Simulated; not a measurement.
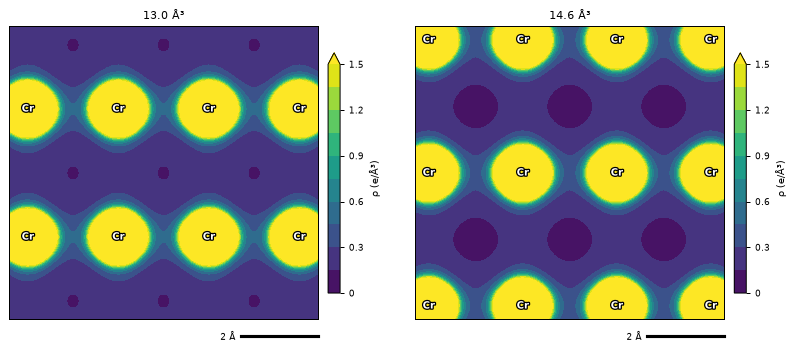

Cr. The valence electron density of cells scaled evenly to different volumes (given per atom above each panel), on the (110) plane of each (indices in the axes of the cell below), at one length scale and on one colour scale.

A generated structure, not necessarily the stable one; the program warned that a starting moment wasn't kept; spin-polarised, but the moments vanished.

These are results of DFT, revPBE, plane waves (420 eV) with PAW, scalar-relativistic, not measurements.

In a PAW calculation such maps are meaningful between the atoms, not at the nuclei.

The largest cell:

```cif
data_structure
_symmetry_space_group_name_H-M 'P 1'
_symmetry_Int_Tables_number 1
_cell_length_a 2.4412
_cell_length_b 2.4412
_cell_length_c 2.4412
_cell_angle_alpha 90.000
_cell_angle_beta 90.000
_cell_angle_gamma 90.000
_cell_volume 14.55
loop_
_atom_site_label
_atom_site_type_symbol
_atom_site_fract_x
_atom_site_fract_y
_atom_site_fract_z
_atom_site_occupancy
Cr1 Cr 0.00000 0.00000 0.00000 1
```

| volume (Å³/atom) | Cr–Cr contact in the plane (Å) | ρ at its midpoint (e/Å³) | 
| --- | --- | --- |
| 12.99 | 2.351 | 0.466 | 
| 14.03 | 2.412 | ? | 
| 14.55 | 2.441 | 0.405 | 

### Estimate the missing row, and compare with the calculation.

Over the known rows ln ρ falls by 1.56 per Å of Cr–Cr distance (the line through the two), which gives 0.424 e/Å³ at 2.412 Å; the calculation gives 0.424 e/Å³.

Time and hardware: 3 timed runs behind this took 4.8 to 6.5 s of wall time each, on 2 threads of Arm Neoverse V1. The hosts were shared with other jobs. The program was a development build.
